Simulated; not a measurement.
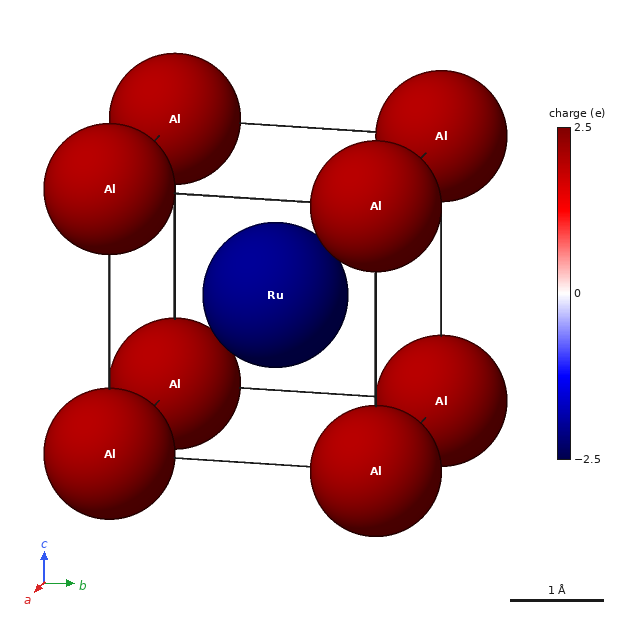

The figure gives a spheres-only picture of the atoms, viewed slightly off an axis. The wireframe shows the simulation cell. The atoms of this AlRu cell are coloured by their Bader charge.

Setup: DFT, PAW plane waves, PBE; an energy cutoff of 420 eV, an 11×11×11 sampling of the Brillouin zone, Fermi-Dirac smearing of 0.05 eV, no spin polarisation. The pressure of the cell is 11 GPa.

Question: Who donates electrons here and who accepts them?

Answer: Most positive: Al; most negative: Ru. Charges: about Al +2.0 e; Ru -2.0 e.

About the cell: it is a generated cell, made by putting these elements into a known structure type (the compound may or may not exist in this form), and it is unrelaxed. An electronic-structure calculation with the program was run on it.

At this level of theory the cell isn't at rest (compressed, at 11 GPa), so its distances can differ from those at equilibrium, the more so the softer the solid.

Timing: the run behind this (2 atoms in its input) took 9.1 s of wall time on one thread (processor not recorded). The program was a development build.
